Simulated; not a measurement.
# Single-point calculation of La₄V₃O₁₂ (part 1 of 2)

The run: single-point calculation of La₄V₃O₁₂ (defect cell, 19 atoms in the cell). Method and program: DFT, PBE, plane waves, PAW, Ueff = 3.25 eV on V d, spin-polarised.

Some settings of this run were made unusual or wrong on purpose. Figures and captions count atoms from 1; the log counts them from 0 in places.

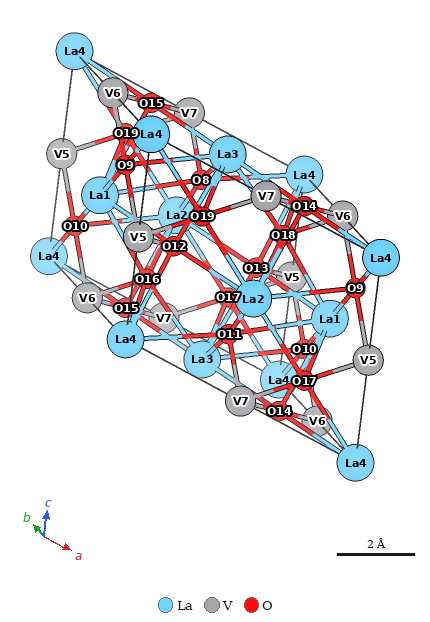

Figure 1. The input geometry (ball-and-stick view of the cell of the calculation, seen slightly off an axis; atoms are numbered from 1 in the order of the input). An atom can appear more than once, as a periodic image.

The input:
```yaml
crystal:
  lattice:
    - [-3.9352381704, 3.9352381704, 3.9352381704]
    - [3.9352381704, -3.9352381704, 3.9352381704]
    - [3.9352381704, 3.9352381704, -3.9352381704]
  atoms:
    - { symbol: La, position: [0.0, 0.5, 0.5] }
    - { symbol: La, position: [0.5, 0.0, 0.5] }
    - { symbol: La, position: [0.5, 0.5, 0.0] }
    - { symbol: La, position: [0.0, 0.0, 0.0] }
    - { symbol: V, position: [0.0, 0.0, 0.5], spin: 1.64 }
    - { symbol: V, position: [0.0, 0.5, 0.0], spin: 1.64 }
    - { symbol: V, position: [0.5, 0.0, 0.0], spin: 1.64 }
    - { symbol: O, position: [0.5, 0.7679375985, 0.7679375985] }
    - { symbol: O, position: [0.0, 0.25, 0.75] }
    - { symbol: O, position: [0.0, 0.75, 0.25] }
    - { symbol: O, position: [0.5, 0.2320624015, 0.2320624015] }
    - { symbol: O, position: [0.2320624015, 0.2320624015, 0.5] }
    - { symbol: O, position: [0.7679375985, 0.7679375985, 0.5] }
    - { symbol: O, position: [0.75, 0.25, 0.0] }
    - { symbol: O, position: [0.25, 0.75, 0.0] }
    - { symbol: O, position: [0.2320624015, 0.5, 0.2320624015] }
    - { symbol: O, position: [0.75, 0.0, 0.25] }
    - { symbol: O, position: [0.7679375985, 0.5, 0.7679375985] }
    - { symbol: O, position: [0.25, 0.0, 0.75] }
basis:
  ecutwfc: 420
  xc_grid: 2
kpoints:
  mp_grid: { grid: [4, 3, 5], shift: [0.5, 0.5, 0.5] }
hamiltonian:
  xc: pbe
  hubbard: { sites: [{ species: V, l: d, u_eff: 3.25 }] }
scf:
  occupations: { method: gaussian, width: 0.05 }
  lower_state_search: "off"
  max_iter: 75
output:
  forces: true
  eigenvalues: true
magnetization:
  spin_polarized: true
```

Run on 8 threads of Intel Xeon (Granite Rapids), 32 GiB of memory available, shared host.

Launched with:
```bash
dft run input.yaml --threads 8 --pin off --max-ram 14336MiB --backend cpu --events-out ev --progress --plain --runs-dir out
```

The program's output:
```
Warning: crystal.symmetry: narrowed to the stabiliser of the k-point mesh — unitary ops 48 → 2; excluded 46 operations that carry a point of the 4×3×5 mesh (shift [0.5, 0.5, 0.5]) off the mesh (the run samples exactly the mesh kpoints.mp_grid names, as under crystal.symmetry.detect: false, and its converged state has the mesh's symmetry, not the crystal's; ε∞, the Born charges and the force constants of a linear response (`dielectric:` by the response, `phonons.method: dfpt`) are averaged over those of the crystal's operations that the state keeps within a tolerance, where `mesh_tensors`, `unaveraged_element` or `gamma_mean_max_change_ev_ang2` stands beside them; a row that `dielectric.field_direction` solves alone is averaged likewise, with nothing beside; a Γ-centred mesh of equal divisions is mapped onto itself by every operation and keeps the whole group, as does a half-shifted one under kpoints.further_shifts: images)
La: projections on atomic orbitals take those of the free atom [Kr 4d10] 4f0 5s2 5p6 5d1 6s2, of charge +0.00 (hamiltonian.pseudopotentials.projection_atoms); the dataset's partial waves leave at most 1.9e-5 of an orbital's norm unspanned inside its sphere
V: projections on atomic orbitals take those of the free atom [Ne] 3s2 3p6 3d3 4s2, of charge +0.00 (hamiltonian.pseudopotentials.projection_atoms); the dataset's partial waves leave at most 5.8e-7 of an orbital's norm unspanned inside its sphere
O: projections on atomic orbitals take those of the free atom [He] 2s2 2p4, of charge +0.00 (hamiltonian.pseudopotentials.projection_atoms); the dataset's partial waves leave at most 1.9e-8 of an orbital's norm unspanned inside its sphere
Engine: dft, x86_64-unknown-linux-gnu
Pseudopotentials: kind: paw
Pseudopotential: La, paw, valence charge 11, recommended cutoff 420 eV (normal), La.paw
Pseudopotential: V, paw, valence charge 13, recommended cutoff 420 eV (normal), V.paw
Pseudopotential: O, paw, valence charge 6, recommended cutoff 420 eV (normal), O.paw
Functional definition: PBE
  parameter kappa = 0.804
  parameter beta = 0.06672455060314922
  exchange = pbe_x(kappa = kappa, mu = beta*pi^2/3)
  correlation = pbe_c(beta = beta)
Crystal: 19 atoms, lattice volume = 243.766 Å³
Basis set: ecut = 420 eV, 4753 PW (Γ), exchange–correlation on 96×96×96 points (8 copies of the dense FFT grid, shifted against one another)
Bands: 99, of which v1, the nominal top of the filled ones, is band 78 counted from 1 (77 counted from 0)
Symmetry: 2 space group operations
k-points: 30 of 60
Non-local potential: La, projectors of the file, l = 0: 3, l = 1: 2, l = 2: 2, l = 3: 3
Non-local potential: V, projectors of the file, l = 0: 3, l = 1: 2, l = 2: 3, l = 3: 1
Non-local potential: O, projectors of the file, l = 0: 2, l = 1: 2, l = 2: 1
PAW form: soft (Blöchl's): semilocal exchange-correlation on the pseudo side does not see the compensation charge
PAW one-centre angular grid: La, 590 points (default); XC on 64 Gauss nodes
PAW one-centre angular grid: V, 590 points (default); XC on 64 Gauss nodes
PAW one-centre angular grid: O, 110 points (default); XC on 64 Gauss nodes
Initial density: superposition of atomic densities (chi_scale 0.1, normalization cell, long waves kept (reshape's long-wave potential 0.02 eV rms))
Starting moments: Σ|m| = 4.92 μB on 3 of 19 sites
Initial wavefunctions: pseudopotential atomic-orbital guess
Functional: x = pbe(κ = 0.804, μ = 0.2195149727645171), c = pbe(β = 0.06672455060314922)
iter 1 solved again at ethr=2.80e-3 eV; its pass at ethr=3.10e-3 eV (dr2=4.34e0 eV) is discarded
SCF iter   1: F=—  HF=-40560.667539 eV  |F-HF|=—  |Δ(HF+E_count)|=         —  Δρ=3.50e-2 (↑3.50e-2 ↓2.83e-2)  dr2=4.36e0  dr2_m=9.58e-1  M=3.000 μB ∫|m|=4.524 μB  β_m=0.30  ethr=2.80e-3  ⟨swp⟩=1.0  Hψ=26518  notcnv=0
preconditioner: auto → Resta (q_TF=auto, 2.530 Å⁻¹)  ε∞=7.8  [insulator: Δε(μ)=0.253 eV  Ē_g=10.108 eV  σ=0.050 eV  W_gap=1.00  n_scr=78 (ndim 8)  ℏωp=26.4 eV  f_vac=0.001  D(μ)=0.00/eV (n_scr^D=0)  ε∞_Penn≈7.8]
spin=Collinear: Resta preconditioning applied to the charge; magnetization (m = ρ↑ − ρ↓) channel mixes plain (no charge-response kernel on spin).
SCF iter   2: F=—  HF=-40561.227190 eV  |F-HF|=—  |Δ(HF+E_count)|=   5.60e-1  Δρ=2.59e-2 (↑2.59e-2 ↓1.99e-2)  dr2=1.76e0  dr2_m=5.87e-1  M=3.000 μB ∫|m|=4.380 μB  β_m=0.30  ethr=2.80e-3  ⟨swp⟩=2.6  Hψ=11426  notcnv=0  defer=290
SCF iter   3: F=—  HF=-40561.911126 eV  |F-HF|=—  |Δ(HF+E_count)|=   6.84e-1  Δρ=1.66e-2 (↑1.66e-2 ↓1.34e-2)  dr2=5.13e-1  dr2_m=3.50e-1  M=3.000 μB ∫|m|=4.300 μB  β_m=0.30  ethr=1.14e-3  ⟨swp⟩=3.8  Hψ=10381  notcnv=0  defer=675
SCF iter   4: F=—  HF=-40562.382303 eV  |F-HF|=—  |Δ(HF+E_count)|=   4.71e-1  Δρ=1.03e-2 (↑9.90e-3 ↓1.03e-2)  dr2=5.62e-2  dr2_m=2.13e-1  M=3.000 μB ∫|m|=4.179 μB  β_m=0.30  ethr=3.31e-4  ⟨swp⟩=3.3  Hψ=10998  notcnv=0  defer=857
SCF iter   5: F=—  HF=-40562.673851 eV  |F-HF|=—  |Δ(HF+E_count)|=   2.92e-1  Δρ=8.33e-3 (↑8.33e-3 ↓7.62e-3)  dr2=1.95e-2  dr2_m=1.38e-1  M=3.000 μB ∫|m|=4.078 μB  β_m=0.30  ethr=3.63e-5  ⟨swp⟩=2.9  Hψ=9718  notcnv=0  defer=872
SCF iter   6: F=—  HF=-40562.851959 eV  |F-HF|=—  |Δ(HF+E_count)|=   1.78e-1  Δρ=6.50e-3 (↑6.50e-3 ↓6.10e-3)  dr2=4.05e-3  dr2_m=8.79e-2  M=3.000 μB ∫|m|=3.983 μB  β_m=0.30  ethr=1.26e-5  ⟨swp⟩=2.2  Hψ=10323  notcnv=0  defer=872
SCF iter   7: F=—  HF=-40562.955352 eV  |F-HF|=—  |Δ(HF+E_count)|=   1.03e-1  Δρ=5.25e-3 (↑5.25e-3 ↓4.83e-3)  dr2=2.05e-3  dr2_m=5.63e-2  M=3.000 μB ∫|m|=3.903 μB  β_m=0.30  ethr=2.61e-6  ⟨swp⟩=2.7  Hψ=10432  notcnv=0  defer=872
SCF iter   8: F=—  HF=-40563.016165 eV  |F-HF|=—  |Δ(HF+E_count)|=   6.08e-2  Δρ=4.16e-3 (↑3.85e-3 ↓4.16e-3)  dr2=8.31e-4  dr2_m=3.57e-2  M=3.000 μB ∫|m|=3.838 μB  β_m=0.30  ethr=1.32e-6  ⟨swp⟩=3.4  Hψ=10960  notcnv=0  defer=872
SCF iter   9: F=—  HF=-40563.051789 eV  |F-HF|=—  |Δ(HF+E_count)|=   3.56e-2  Δρ=3.42e-3 (↑3.42e-3 ↓3.15e-3)  dr2=5.40e-4  dr2_m=2.41e-2  M=3.000 μB ∫|m|=3.775 μB  β_m=0.30  ethr=5.36e-7  ⟨swp⟩=2.3  Hψ=10832  notcnv=0  defer=869
Mixer restart at iter 9: flushing history
spin-set hold released at iteration 9 (site moments contracting): the magnetisation degrees of freedom join the quasi-Newton model from the next iteration; the mixer history was flushed
SCF iter  10: F=—  HF=-40563.073180 eV  |F-HF|=—  |Δ(HF+E_count)|=   2.14e-2  Δρ=2.83e-3 (↑2.83e-3 ↓2.55e-3)  dr2=5.22e-4  dr2_m=1.61e-2  M=3.000 μB ∫|m|=3.725 μB  β_m=0.57  ethr=3.48e-7  ⟨swp⟩=2.5  Hψ=9808  notcnv=0  defer=869
SCF iter  11: F=—  HF=-40563.105682 eV  |F-HF|=—  |Δ(HF+E_count)|=   3.25e-2  Δρ=7.81e-4 (↑6.75e-4 ↓7.81e-4)  dr2=1.05e-4  dr2_m=1.15e-3  M=3.000 μB ∫|m|=3.541 μB  β_m=0.82  ethr=3.37e-7  ⟨swp⟩=3.5  Hψ=13005  notcnv=0  defer=868
SCF iter  12: F=—  HF=-40563.106916 eV  |F-HF|=—  |Δ(HF+E_count)|=   1.23e-3  Δρ=4.21e-4 (↑4.21e-4 ↓1.08e-4)  dr2=6.39e-4  dr2_m=7.00e-5  M=3.000 μB ∫|m|=3.478 μB  β_m=0.73  ethr=6.80e-8  ⟨swp⟩=3.0  Hψ=12207  notcnv=0  defer=872
SCF iter  13: F=—  HF=-40563.106886 eV  |F-HF|=—  |Δ(HF+E_count)|=   3.05e-5  Δρ=2.07e-4 (↑1.16e-4 ↓2.07e-4)  dr2=2.67e-4  dr2_m=9.05e-6  M=3.000 μB ∫|m|=3.470 μB  β_m=0.60  ethr=6.80e-8  ⟨swp⟩=3.0  Hψ=10894  notcnv=0  defer=865
SCF iter  14: F=—  HF=-40563.106856 eV  |F-HF|=—  |Δ(HF+E_count)|=   3.00e-5  Δρ=7.31e-5 (↑4.76e-5 ↓7.31e-5)  dr2=3.40e-5  dr2_m=2.24e-6  M=3.000 μB ∫|m|=3.466 μB  β_m=0.65  ethr=6.80e-8  ⟨swp⟩=2.0  Hψ=7632  notcnv=0  defer=865
SCF iter  15: F=—  HF=-40563.106621 eV  |F-HF|=—  |Δ(HF+E_count)|=   2.35e-4  Δρ=2.49e-5 (↑8.73e-6 ↓2.49e-5)  dr2=2.50e-6  dr2_m=3.34e-7  M=3.000 μB ∫|m|=3.464 μB  β_m=0.70  ethr=2.20e-8  ⟨swp⟩=2.0  Hψ=7535  notcnv=0  defer=879
SCF iter  16: F=—  HF=-40563.106621 eV  |F-HF|=—  |Δ(HF+E_count)|=   8.73e-8  Δρ=5.36e-6 (↑5.36e-6 ↓4.46e-6)  dr2=1.53e-7  dr2_m=1.91e-8  M=3.000 μB ∫|m|=3.463 μB  β_m=0.68  ethr=1.61e-9  ⟨swp⟩=2.0  Hψ=7581  notcnv=0  defer=879
SCF iter  17: F=-40563.106621 eV  HF=-40563.106621 eV  |F-HF|=8.53e-9  |Δ(HF+E_count)|=   1.91e-8  Δρ=1.83e-6 (↑1.30e-6 ↓1.83e-6)  dr2=3.25e-8  dr2_m=1.39e-9  M=3.000 μB ∫|m|=3.463 μB  ethr=6.45e-11  ⟨swp⟩=16.0  Hψ=33526  notcnv=0
SCF 1 converged in 17 iterations: F = -40563.106621 eV  dr2 = 3.25e-8
  greatest PAW one-centre occupation: 1.000 electrons in one spin orbital (limit 2), on the V atom at site 6 (counted from 0), in its partial waves of l = 0
```

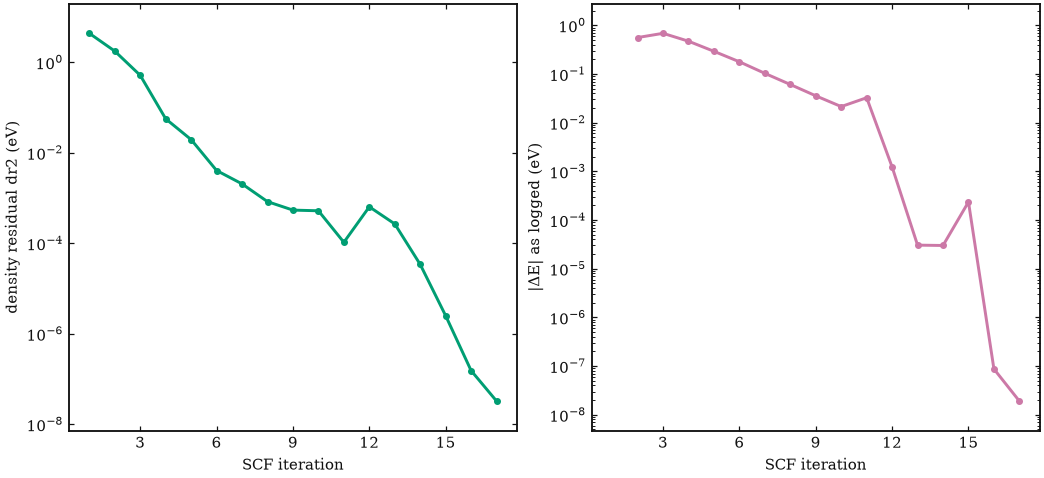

Figure 2. Convergence of the self-consistent field: density residual dr2 and size of the energy change against the SCF iteration. The residual comes down, with one marked jump up, by a factor of about 6, at step 12.

```
SCF converged after 17 iterations
Magnetization: 3.0000 μB (79.0000 up, 76.0000 down)
Absolute magnetization: 3.4684 μB (∫|ρ↑−ρ↓|, with the PAW one-centre terms)
Spin contamination: 0.0258 ħ² per cell (⟨S²⟩ above its minimum at these occupations)
```

The run behind this (19 atoms in its input) needed 14 s on 8 threads of Intel Xeon 6975P-C (Granite Rapids). The machine was shared, so the time is rough. The program was a development build.
